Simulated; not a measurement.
**Be: a changed input and its effect**

System: Be (Im-3m, 1 atom in the cell).
Method of run 1: DFT HSE06, scalar-relativistic, plane waves, PAW, no spin polarisation.

The structure was made by a generator; it need not be a known phase. Text and figures count atoms from 1; the logs count them from 0 in places.

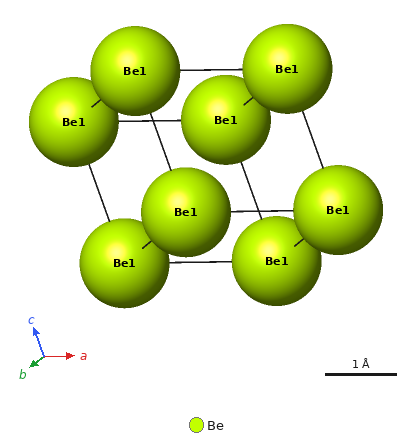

The structure (spheres-only view of the cell of the calculation, seen at an oblique angle; atoms are numbered from 1 in the order of the input).

Input file, run 1:
```yaml
crystal:
  lattice:
    - [-1.250638021, 1.250638021, 1.250638021]
    - [1.250638021, -1.250638021, 1.250638021]
    - [1.250638021, 1.250638021, -1.250638021]
  atoms:
    - { symbol: Be, position: [0.0, 0.0, 0.0] }
basis:
  ecutwfc: 600
  ecutrho_ratio: 5
kpoints:
  mp_grid: { grid: [12, 12, 12] }
hamiltonian:
  xc: hse06
scf:
  occupations: { method: gaussian, width: 0.05 }
output:
  forces: true
  stress: true
  eigenvalues: true
```

Hardware: 4 threads of an Arm (aarch64) CPU, shared host.

Output, shortened to warnings, some set-up lines, iterations and results (run 1):
```
Warning: output.stress: scf.convergence.dr2_threshold = 1e-7 eV (the SCF's general default) is looser than the 1e-10 eV advised for a printed stress (1e-10 eV for each atom of the cell: 1). What an SCF threshold leaves in a stress goes as its square root, and in the free energy as the threshold itself, and one threshold admits the most on a small cell: of the crystals measured, under no hybrid …
Warning: output.stress: scf.exx.energy_threshold = 1e-6 eV is looser than the 1e-8 eV advised for a stress under a hybrid functional (1e-8 eV for each atom of the cell: 1). Every SCF of the exchange loop can meet its threshold on dr2 while the loop round them stops early: no threshold on dr2 bounds what that leaves in the stress. Set scf.exx.energy_threshold to 1e-8 eV or tighter. The threshold …
Basis set: ecut = 600 eV, 249 PW (Γ), exchange–correlation on 40×40×40 points (8 copies of the dense FFT grid, shifted against one another)
Symmetry: 48 space group operations
k-points: 72 of 1728
Initial density: superposition of atomic densities (neutral atoms: chi_scale 0, normalization atom), corrected by the library's trained network
[...]
SCF iter   1: F=—  HF=-92.652474 eV  |F-HF|=—  |Δ(HF+E_count)|=         —  Δρ=6.13e-4  dr2=1.51e-5  ethr=1.77e-3  ⟨swp⟩=5.6  Hψ=1602  notcnv=0
SCF iter   2: F=—  HF=-92.652456 eV  |F-HF|=—  |Δ(HF+E_count)|=   1.80e-5  Δρ=3.13e-4  dr2=3.86e-6  ethr=7.56e-7  ⟨swp⟩=2.5  Hψ=496  notcnv=0  defer=8
SCF iter   3: F=—  HF=-92.652440 eV  |F-HF|=—  |Δ(HF+E_count)|=   1.56e-5  Δρ=4.83e-6  dr2=1.03e-9  ethr=6.44e-11  ⟨swp⟩=3.0  Hψ=958  notcnv=0  defer=3
SCF iter   4: F=-92.652440 eV  HF=-92.652440 eV  |F-HF|=2.28e-11  |Δ(HF+E_count)|=  2.56e-12  Δρ=8.89e-7  dr2=2.61e-11  ethr=5.13e-11  ⟨swp⟩=2.0  Hψ=437  notcnv=0  defer=1
SCF 1 converged in 4 iterations: F = -92.652440 eV  dr2 = 2.61e-11
SCF iter   1: F=—  HF=-92.742555 eV  |F-HF|=—  |Δ(HF+E_count)|=         —  Δρ=2.15e-3  dr2=2.80e-4  ethr=1.28e-5  ⟨swp⟩=3.8  Hψ=1717  notcnv=0
SCF iter   2: F=—  HF=-92.742412 eV  |F-HF|=—  |Δ(HF+E_count)|=   1.43e-4  Δρ=9.98e-4  dr2=8.01e-5  ethr=1.27e-5  ⟨swp⟩=1.9  Hψ=431  notcnv=0
SCF iter   3: F=—  HF=-92.742372 eV  |F-HF|=—  |Δ(HF+E_count)|=   3.93e-5  Δρ=1.32e-5  dr2=4.04e-6  ethr=2.74e-6  ⟨swp⟩=1.9  Hψ=431  notcnv=0
SCF iter   4: F=—  HF=-92.742500 eV  |F-HF|=—  |Δ(HF+E_count)|=   1.28e-4  Δρ=1.13e-4  dr2=6.87e-7  ethr=3.02e-10  ⟨swp⟩=4.1  Hψ=1122  notcnv=0  defer=1
SCF iter   5: F=-92.742500 eV  HF=-92.742500 eV  |F-HF|=1.89e-8  |Δ(HF+E_count)|=   3.85e-7  Δρ=4.84e-6  dr2=5.08e-9  ethr=3.02e-10  ⟨swp⟩=3.6  Hψ=582  notcnv=0
SCF 2 converged in 5 iterations: F = -92.742500 eV  dr2 = 5.08e-9
SCF iter   1: F=—  HF=-92.742505 eV  |F-HF|=—  |Δ(HF+E_count)|=         —  Δρ=9.92e-6  dr2=4.53e-9  ethr=3.34e-8  ⟨swp⟩=3.2  Hψ=822  notcnv=0
SCF iter   2: F=-92.742505 eV  HF=-92.742505 eV  |F-HF|=3.93e-11  |Δ(HF+E_count)|=   1.43e-9  Δρ=2.92e-6  dr2=3.19e-10  ethr=2.22e-10  ⟨swp⟩=2.3  Hψ=457  notcnv=0
SCF 3 converged in 2 iterations: F = -92.742505 eV  dr2 = 3.19e-10
  Residual-converged pass: ⟨swp⟩=2.1  Hψ=442  notcnv=0  max |occ|·‖R‖ = 2.3e-6 eV (tolerance 2.4e-6 eV)  dr2=3.18e-10  dr2_onsite=2.28e-11  max |Δocc| = 7.3e-13
hybrid outer 2: dexx = +1.930e-9 eV, tail = 6.92e-10 eV, Δε = 6.93e-4 eV (about 4.95e-5 eV left of the loop's levels)
hybrid SCF converged: 2 outer / 7 inner (+4 warm-up), last move |dexx| = 1.93e-9 eV, tail = 6.92e-10 eV
Stability not checked: this state was not tested for a lower state beside it, because the functional holds exact exchange (a hybrid, or Hartree-Fock), whose exchange loop this test does not read (fock_operator; see scf.lower_state_search)
Free energy (F): -92.742505 eV
Frozen-core exchange: fock
Harris-Foulkes:  -92.742505 eV  (|F-HF|=3.93e-11)
Internal energy: -92.742276 eV  (E = F + TS)
E sigma→0 (E₀):  -92.742391 eV
Entropy (-TS):   -0.000229 eV (-0.229 meV/atom)
Fermi energy:    9.489860 eV
--- Per-component energies (eV) ---
  E_band       = 4.869358
  E_kinetic    = 21.219481
  E_local      = 3.192195  (includes V_loc(G=0)·N_el)
  E_nonlocal   = 4.180168
  E_hartree    = 0.023766
  E_xc         = -16.464911
  E_vxc        = -17.206273  (∫ρ·V_xc dr)
  E_exx        = -2.607234  (= α·E_x^exact, valence–valence)
  E_paw        = -60.375624  (= ΣΔE_a)
  E_vpaw       = -1.349283  (= ΣTr[D̂ρ^β])
  E_aug_tail   = 0.000000  (compensation charges beyond the density's cutoff)
  E_ewald      = -41.901550
  E_core_change = -0.008567  (= ΣΔE_core)
  E_smearing   = -0.000229  (= −TS)
  E_closure    = -0.000000  (closes the sum)
  Σ components = -92.742505   (vs F -92.742505, Δ=-1.42e-14)
--- Forces (eV/Å), atoms counted from 1 ---
  atom   1  Be    -0.00000000    -0.00000000    -0.00000000
  max |Σ_I F_I| component: 2.38e-33 eV/Å
--- Stress (GPa, compression-positive) ---
       -0.801135       0.000000      -0.000000
        0.000000      -0.801135       0.000000
       -0.000000      -0.000000      -0.801135
  P = ⅓ Tr σ = -0.8011 GPa (-8.011 kbar)
```

For run 2 the input was changed thus:
```diff
-  mp_grid: { grid: [12, 12, 12] }
+  mp_grid: { grid: [10, 10, 10] }
-  xc: hse06
+  xc: pbe
```

How does run 2 compare with run 1?

The total energies belong to different methods, so their difference says nothing on which is more stable or more accurate. The pressure goes from −0.80 to −0.02 GPa. The functional changes from HSE06 to PBE. The SCF takes 6 iterations against 11. The irreducible k-points go from 72 to 47.

Output, shortened to warnings, some set-up lines, iterations and results (run 2):
```
Basis set: ecut = 600 eV, 249 PW (Γ), exchange–correlation on 40×40×40 points (8 copies of the dense FFT grid, shifted against one another)
Symmetry: 48 space group operations
k-points: 47 of 1000
Initial density: superposition of atomic densities (neutral atoms: chi_scale 0, normalization atom), corrected by the library's trained network
[...]
SCF iter   1: F=—  HF=-92.654959 eV  |F-HF|=—  |Δ(HF+E_count)|=         —  Δρ=4.89e-4  dr2=5.58e-6  ethr=1.77e-3  ⟨swp⟩=4.5  Hψ=2185  notcnv=0
SCF iter   2: F=—  HF=-92.654955 eV  |F-HF|=—  |Δ(HF+E_count)|=   4.16e-6  Δρ=2.51e-4  dr2=1.49e-6  ethr=2.79e-7  ⟨swp⟩=1.9  Hψ=654  notcnv=0
SCF iter   3: F=-92.654939 eV  HF=-92.654939 eV  |F-HF|=1.44e-10  |Δ(HF+E_count)|=   1.54e-5  Δρ=5.29e-6  dr2=7.30e-10  ethr=7.45e-8  ⟨swp⟩=2.0  Hψ=298  notcnv=0
SCF iter   4: F=-92.654939 eV  HF=-92.654939 eV  |F-HF|=8.81e-11  |Δ(HF+E_count)|=  5.62e-11  Δρ=1.83e-6  dr2=8.33e-11  ethr=3.65e-11  ⟨swp⟩=1.0  Hψ=251  notcnv=0
SCF iter   5: F=-92.654939 eV  HF=-92.654939 eV  |F-HF|=1.42e-14  |Δ(HF+E_count)|=  9.08e-11  Δρ=1.55e-8  dr2=8.57e-15  ethr=4.16e-12  ⟨swp⟩=1.4  Hψ=269  notcnv=0
SCF iter   6: F=-92.654939 eV  HF=-92.654939 eV  |F-HF|=1.42e-14  |Δ(HF+E_count)|=    0.00e0  Δρ=9.25e-10  dr2=1.04e-17  ethr=1.00e-12  ⟨swp⟩=1.0  Hψ=580  notcnv=0
SCF 1 converged in 6 iterations: F = -92.654939 eV  dr2 = 1.04e-17
SCF converged after 6 iterations
Free energy (F): -92.654939 eV
Harris-Foulkes:  -92.654939 eV  (|F-HF|=1.42e-14)
Internal energy: -92.654635 eV  (E = F + TS)
E sigma→0 (E₀):  -92.654787 eV
Entropy (-TS):   -0.000305 eV (-0.305 meV/atom)
Fermi energy:    8.896475 eV
--- Per-component energies (eV) ---
  E_band       = 6.375750
  E_kinetic    = 21.298307
  E_local      = 3.014761  (includes V_loc(G=0)·N_el)
  E_nonlocal   = 4.303034
  E_hartree    = 0.019722
  E_xc         = -19.834770
  E_vxc        = -20.873329  (∫ρ·V_xc dr)
  E_paw        = -59.554139  (= ΣΔE_a)
  E_vpaw       = -1.406466  (= ΣTr[D̂ρ^β])
  E_aug_tail   = 0.000000  (compensation charges beyond the density's cutoff)
  E_ewald      = -41.901550
  E_smearing   = -0.000305  (= −TS)
  E_closure    = 0.000000  (closes the sum)
  Σ components = -92.654939   (vs F -92.654939, Δ=0.00e0)
--- Forces (eV/Å), atoms counted from 1 ---
  atom   1  Be    -0.00000000    -0.00000000    -0.00000000
  max |Σ_I F_I| component: 1.80e-33 eV/Å
--- Stress (GPa, compression-positive) ---
       -0.023879      -0.000000      -0.000000
       -0.000000      -0.023879       0.000000
       -0.000000       0.000000      -0.023879
  P = ⅓ Tr σ = -0.0239 GPa (-0.239 kbar)
```

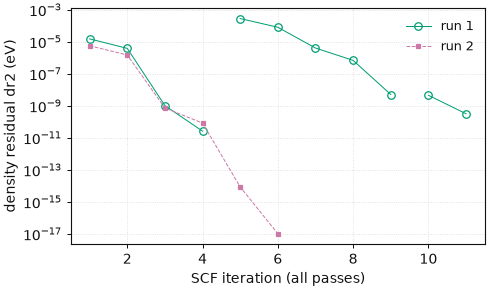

Convergence of the two runs: density residual dr2 against the SCF iteration. A break in a curve parts two SCF passes. Run 1 takes 11 iterations in all, and run 2 takes 6.

The two runs side by side:

| quantity | run 1 | run 2 |
| --- | --- | --- |
| outcome | converged | converged |
| free energy per atom (eV) | −92.7425 | −92.6549 |
| gap on the mesh (eV) | 0.00 | 0.00 |
| pressure (GPa) | −0.80 | −0.02 |
| largest force (eV/Å) | 0.000 | 0.000 |
| SCF iterations | 11 | 6 |
| irreducible k-points | 72 | 47 |
| plane waves at Γ | 249 | 249 |

For run 1: Warnings: the exchange loop's threshold is looser than advised for the stress; the SCF threshold is looser than advised for the printed stress.

Wall times: PBE single point, 0.22 s; HSE06 single point, 8.8 s. They ran on 4 threads (processor not recorded). The times give a sense of scale, and aren't a controlled comparison. The program was a development build.
